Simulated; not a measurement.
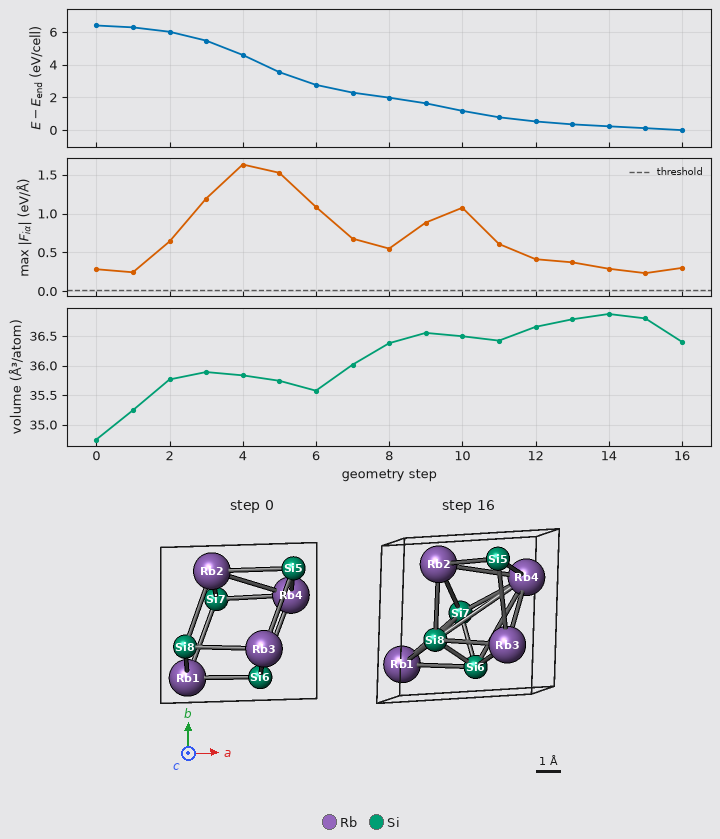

First and last geometry of a relaxation of a crystal of RbSi (built on the FeSi (B20)_198 type) (coarse preliminary run), with the history of the run. The picture is a ball-and-stick view of the cell of the calculation, seen along the c axis.

The calculation used DFT PBE, scalar-relativistic, plane waves, PAW. Settings: plane-wave cutoff 420 eV; k-point mesh 4 × 4 × 4; occupations gaussian; smearing width 0.1 eV; no spin polarisation; cell and atoms relaxed; force threshold 0.015 eV/Å; at most 120 steps.

Did the run converge, and what did it change?

Answer. The run was cut off at its time limit before it had confirmed the relaxation, so the last structure need not be the relaxed one. After 16 geometry steps the energy has fallen by 6.399 eV per cell of the calculation. Largest force component: 0.28 eV/Å at the start, 0.3 eV/Å at the end. Pressure: 0.53 GPa at the start and −0.13 GPa at the end. The largest move relative to the cell is that of Si5, 1.73 Å along [−3 0 2]. Largest moves by element: Si 1.73 Å, Rb 0.76 Å. The drawn cell changes as follows: a 6.558 → 6.597 Å (+0.6 %), b 6.562 → 6.649 Å (+1.3 %), c 6.466 → 7.013 Å (+8.5 %), α 88.5° → 82.6°, β 89.7° → 73.1°, γ 88.2° → 84.1°; the volume changes by +4.8 %. Some distances before and after: Si5–Si7 3.907 → 2.265 Å, Rb1–Si7 3.470 → 5.076 Å, Si7–Si8 3.921 → 2.332 Å, Si6–Si7 3.966 → 2.407 Å. Among the angles between lasting bonds that change: Rb2–Si5–Rb4 107.3° → 168.5°, Rb1–Si7–Rb4 111.5° → 167.5°, Rb3–Si7–Rb4 72.9° → 111.9°. The space group stays P1 (No. 1).

The PBE cell relaxation behind this (8 atoms in its input) was stopped at its time limit after 10 min of wall time on one thread of Intel Xeon Platinum 8259CL (Skylake/Cascade Lake), with a peak memory of 0.62 GiB. Launch command: `dft run input.yaml --threads 1 --pin off --max-ram 2560MiB --backend cpu --events-out ev --progress --plain --runs-dir out`. The host was shared with other jobs. The program was a development build.
